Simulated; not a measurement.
## Two runs on ZnO

System: ZnO (2 atoms in the cell).
Method of the first run: DFT, PBE, plane waves, PAW, no spin polarisation.

The structure was built on a prototype by a generator. The geometry comes from this level: r2SCAN. Text and figures count atoms from 1; the logs count them from 0 in places.

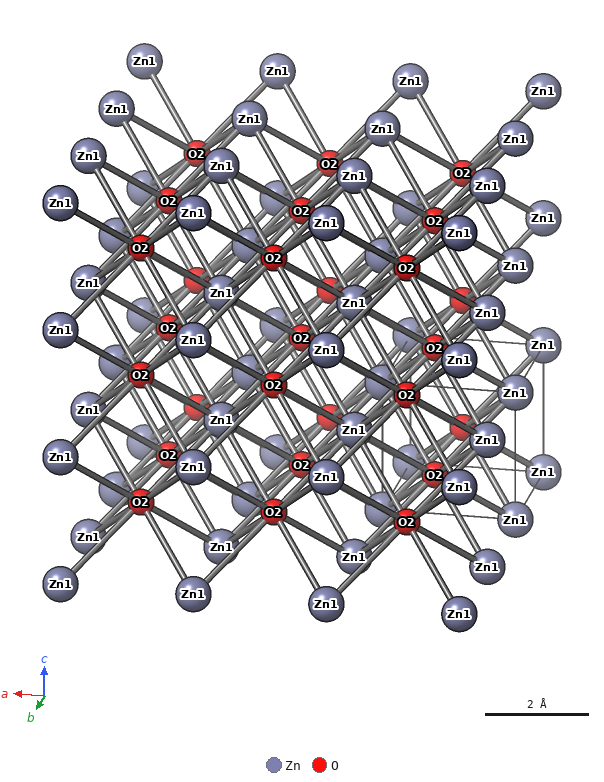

Fig. 1: The input geometry (ball-and-stick view of the cell of the calculation, repeated 3 × 3 × 3, seen at an oblique angle; atoms are numbered from 1 in the order of the input).

**Input, the first run**
```yaml
crystal:
  lattice:
    - [2.646170959, 0.0, 0.0]
    - [0.0, 2.646170959, 0.0]
    - [0.0, 0.0, 2.646170959]
  atoms:
    - { symbol: Zn, position: [0.0, 0.0, 0.0] }
    - { symbol: O, position: [0.5, 0.5, 0.5] }
kpoints:
  mp_grid: { grid: [6, 6, 6] }
hamiltonian:
  xc: pbe
scf:
  occupations: { method: cold, width: 0.5 }
  n_extra_bands: 4
output:
  forces: true
  stress: true
  eigenvalues: true
```

Command:
```bash
dft run input.yaml --threads 4 --pin off --max-ram 3686MiB --backend cpu --events-out ev --progress --plain --runs-dir out
```

Hardware: 4 threads of Arm Neoverse N1, 16 GiB of memory available, shared host.

**Output, shortened to warnings, some set-up lines, iterations and results (the first run)**
```
Basis set: ecut = 420 eV, 365 PW (Γ), exchange–correlation on 36×36×36 points (8 copies of the dense FFT grid, shifted against one another)
Symmetry: 48 space group operations
k-points: 20 of 216
Initial density: superposition of atomic densities (neutral atoms: chi_scale 0, normalization atom), corrected by the library's trained network
[...]
SCF iter   1: F=—  HF=-3885.326511 eV  |F-HF|=—  |Δ(HF+E_count)|=         —  Δρ=2.07e-3  dr2=5.07e-4  ethr=1.77e-3  ⟨swp⟩=4.2  Hψ=1245  notcnv=0
SCF iter   2: F=—  HF=-3885.327109 eV  |F-HF|=—  |Δ(HF+E_count)|=   5.98e-4  S|Δr|=    0.00e0  Δρ=6.26e-4  dr2=3.68e-5  ethr=2.81e-6  ⟨swp⟩=2.2  Hψ=603  notcnv=0
SCF iter   3: F=—  HF=-3885.327065 eV  |F-HF|=—  |Δ(HF+E_count)|=   4.44e-5  S|Δr|=    0.00e0  Δρ=2.33e-4  dr2=4.39e-6  ethr=2.04e-7  ⟨swp⟩=2.0  Hψ=423  notcnv=0
SCF iter   4: F=—  HF=-3885.327066 eV  |F-HF|=—  |Δ(HF+E_count)|=   1.06e-6  S|Δr|=    0.00e0  Δρ=7.81e-5  dr2=3.59e-7  ethr=2.44e-8  ⟨swp⟩=2.0  Hψ=403  notcnv=0
SCF iter   5: F=-3885.327067 eV  HF=-3885.327067 eV  |F-HF|=1.84e-8  |Δ(HF+E_count)|=   1.03e-6  S|Δr|=    0.00e0  Δρ=1.60e-5  dr2=1.32e-8  ethr=5.56e-10  ⟨swp⟩=5.5  Hψ=1256  …
SCF 1 converged in 5 iterations: F = -3885.327067 eV  dr2 = 1.32e-8
SCF converged after 5 iterations
Stability not checked: this state was not tested for a lower state beside it, because cold or Methfessel-Paxton smearing, or corrected tetrahedra, fill the levels in a way that the test cannot read (fill_not_monotonic; see scf.lower_state_search)
Free energy (F): -3885.327067 eV
Harris-Foulkes:  -3885.327067 eV  (|F-HF|=1.84e-8)
Internal energy: -3885.395231 eV  (E = F + TS)
E sigma→0 (E₀):  -3885.349788 eV
Entropy (-TS):   0.068163 eV (34.082 meV/atom)
Fermi energy:    11.509005 eV
--- Per-component energies (eV) ---
  E_band       = 93.671652
  E_kinetic    = 306.590768
  E_local      = -1616.110373  (includes V_loc(G=0)·N_el)
  E_nonlocal   = 668.370751
  E_hartree    = 661.048546
  E_xc         = -210.292104
  E_vxc        = -145.470705  (∫ρ·V_xc dr)
  E_paw        = -1991.232170  (= ΣΔE_a)
  E_vpaw       = -441.810385  (= ΣTr[D̂ρ^β])
  E_aug_tail   = 0.002015  (compensation charges beyond the density's cutoff)
  E_ewald      = -1703.772665
  E_smearing   = 0.068163  (= −TS)
  E_closure    = 0.000000  (closes the sum)
  Σ components = -3885.327067   (vs F -3885.327067, Δ=0.00e0)
--- Forces (eV/Å), atoms counted from 1 ---
  atom   1  Zn    -0.00000000     0.00000000    -0.00000000
  atom   2  O      0.00000000    -0.00000000     0.00000000
  max |Σ_I F_I| component: 2.00e-29 eV/Å
--- Stress (GPa, compression-positive) ---
        8.364461      -0.000000       0.000000
        0.000000       8.364461       0.000000
        0.000000       0.000000       8.364461
  P = ⅓ Tr σ = 8.3645 GPa (83.645 kbar)
```

The input of the second run differs as follows (lines with − go, lines with + come):
```diff
-  occupations: { method: cold, width: 0.5 }
+  occupations: { method: fermi_dirac, width: 0.2 }
```

What does this change do to the results?

The energy of the second run (smearing taken to zero) is 7.3 meV per atom lower, which measures how much it depends on this numerical setting. The pressure goes from 8.36 to 8.60 GPa. The SCF takes 6 iterations against 5.

**Output, shortened to warnings, some set-up lines, iterations and results (the second run)**
```
Basis set: ecut = 420 eV, 365 PW (Γ), exchange–correlation on 36×36×36 points (8 copies of the dense FFT grid, shifted against one another)
Symmetry: 48 space group operations
k-points: 20 of 216
Initial density: superposition of atomic densities (neutral atoms: chi_scale 0, normalization atom), corrected by the library's trained network
[...]
SCF iter   1: F=—  HF=-3885.370218 eV  |F-HF|=—  |Δ(HF+E_count)|=         —  Δρ=2.95e-3  dr2=1.26e-3  ethr=1.77e-3  ⟨swp⟩=4.7  Hψ=1312  notcnv=0
SCF iter   2: F=—  HF=-3885.370598 eV  |F-HF|=—  |Δ(HF+E_count)|=   3.80e-4  Δρ=7.96e-4  dr2=7.84e-5  ethr=7.00e-6  ⟨swp⟩=2.2  Hψ=535  notcnv=0
SCF iter   3: F=—  HF=-3885.370548 eV  |F-HF|=—  |Δ(HF+E_count)|=   5.01e-5  Δρ=2.18e-4  dr2=4.60e-6  ethr=4.35e-7  ⟨swp⟩=2.6  Hψ=433  notcnv=0
SCF iter   4: F=—  HF=-3885.370551 eV  |F-HF|=—  |Δ(HF+E_count)|=   3.35e-6  Δρ=6.19e-5  dr2=2.31e-7  ethr=2.55e-8  ⟨swp⟩=2.2  Hψ=417  notcnv=0
SCF iter   5: F=-3885.370551 eV  HF=-3885.370551 eV  |F-HF|=1.10e-8  |Δ(HF+E_count)|=   3.21e-7  Δρ=1.24e-5  dr2=1.41e-8  ethr=1.29e-9  ⟨swp⟩=2.0  Hψ=438  notcnv=0
SCF iter   6: F=-3885.370551 eV  HF=-3885.370551 eV  |F-HF|=3.63e-10  |Δ(HF+E_count)|=   1.11e-9  Δρ=1.76e-6  dr2=2.10e-10  ethr=7.81e-11  ⟨swp⟩=2.5  Hψ=902  notcnv=0
SCF 1 converged in 6 iterations: F = -3885.370551 eV  dr2 = 2.10e-10
SCF converged after 6 iterations
Free energy (F): -3885.370551 eV
Harris-Foulkes:  -3885.370551 eV  (|F-HF|=3.63e-10)
Internal energy: -3885.358207 eV  (E = F + TS)
E sigma→0 (E₀):  -3885.364379 eV
Entropy (-TS):   -0.012344 eV (-6.172 meV/atom)
Fermi energy:    12.035977 eV
--- Per-component energies (eV) ---
  E_band       = 93.627367
  E_kinetic    = 306.639915
  E_local      = -1615.940237  (includes V_loc(G=0)·N_el)
  E_nonlocal   = 668.258972
  E_hartree    = 660.889937
  E_xc         = -210.307010
  E_vxc        = -145.489856  (∫ρ·V_xc dr)
  E_paw        = -1991.129135  (= ΣΔE_a)
  E_vpaw       = -441.623480  (= ΣTr[D̂ρ^β])
  E_aug_tail   = 0.002017  (compensation charges beyond the density's cutoff)
  E_ewald      = -1703.772665
  E_smearing   = -0.012344  (= −TS)
  E_closure    = -0.000000  (closes the sum)
  Σ components = -3885.370551   (vs F -3885.370551, Δ=0.00e0)
--- Forces (eV/Å), atoms counted from 1 ---
  atom   1  Zn    -0.00000000     0.00000000    -0.00000000
  atom   2  O      0.00000000    -0.00000000     0.00000000
  max |Σ_I F_I| component: 1.71e-29 eV/Å
--- Stress (GPa, compression-positive) ---
        8.603574      -0.000000       0.000000
       -0.000000       8.603574       0.000000
        0.000000       0.000000       8.603574
  P = ⅓ Tr σ = 8.6036 GPa (86.036 kbar)
```

**The two runs side by side**

| quantity | the first run | the second run |
| --- | --- | --- |
| outcome | converged | converged |
| free energy per atom (eV) | −1942.6635 | −1942.6853 |
| energy per atom, smearing taken to zero (eV) | −1942.6749 | −1942.6822 |
| gap on the mesh (eV) | 0.00 | 0.00 |
| pressure (GPa) | 8.36 | 8.60 |
| largest force (eV/Å) | 0.000 | 0.000 |
| SCF iterations | 5 | 6 |
| irreducible k-points | 20 | 20 |
| plane waves at Γ | 365 | 365 |

For the first run: The cell is under a pressure of 8.4 GPa at this level, so it is not at its equilibrium volume. For the second run: The cell is under a pressure of 8.6 GPa at this level, so it is not at its equilibrium volume.

Of two timed runs behind this (inputs of 2 atoms), the shorter took 0.4 s of wall time and the longer 0.42 s, on 4 threads of Arm Neoverse N1. The machines were shared, so the times are rough. The program was a development build.
